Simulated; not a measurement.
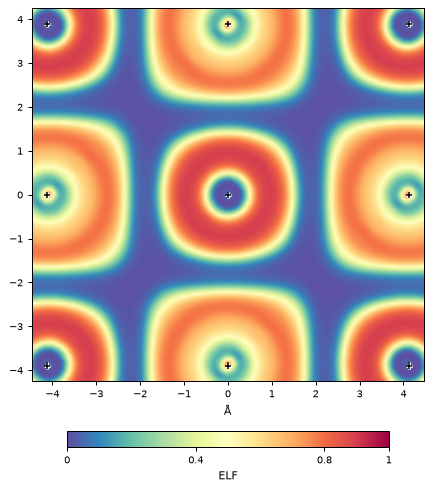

The electron localisation function on a plane through atoms (crosses mark nuclei in the plane).

The calculation used DFT, PBE, plane waves, PAW.

Candidates:
A. K2Te, a = 5.79 Å, b = 5.79 Å, c = 8.47 Å, α = 90.00°, β = 90.00°, γ = 90.00°. Space group I4/mmm; started from the antifluorite prototype, which need not be the ambient phase; changed on purpose from its base cell (uniaxial x strain +3.5%).
B. CsI, a = 5.51 Å, b = 5.51 Å, c = 8.24 Å, α = 90.00°, β = 90.00°, γ = 90.00°. Space group I4/mmm; started from the rocksalt prototype, which need not be the ambient phase; changed on purpose from its base cell (uniaxial x strain +5.8%).
C. AlInAs2, a = 4.16 Å, b = 4.16 Å, c = 21.26 Å, α = 90.00°, β = 90.00°, γ = 120.00°. Space group R3m; started from the ordered alloy on zincblende lattice prototype, which need not be the ambient phase; changed on purpose from its base cell (uniaxial z strain +4.1%).

Q: Which system is this?

A: Candidate B: CsI on the (110) plane of the conventional cell, which holds Cs and I. Cs–I (3.89 Å): the ELF peaks at about 0.80 in the valence shell of I, 1.3 Å from its nucleus, and drops to about 0.05 between the two atoms; a closed-shell, largely ionic contact. Cs–I (4.12 Å): the ELF peaks at about 0.80 in the valence shell of I, 1.3 Å from its nucleus, and drops to about 0.05 between the two atoms; a closed-shell, largely ionic contact.

Timing: 3 timed runs behind this (PBE single point; inputs of 2 to 4 atoms) took 1.8 to 6.6 s of wall time each, on 4 threads (processor not recorded). Launch command: `dft run input.yaml --threads 4 --pin off --max-ram 3686MiB --backend cpu --events-out ev --progress --plain --runs-dir out`. The program was a development build.
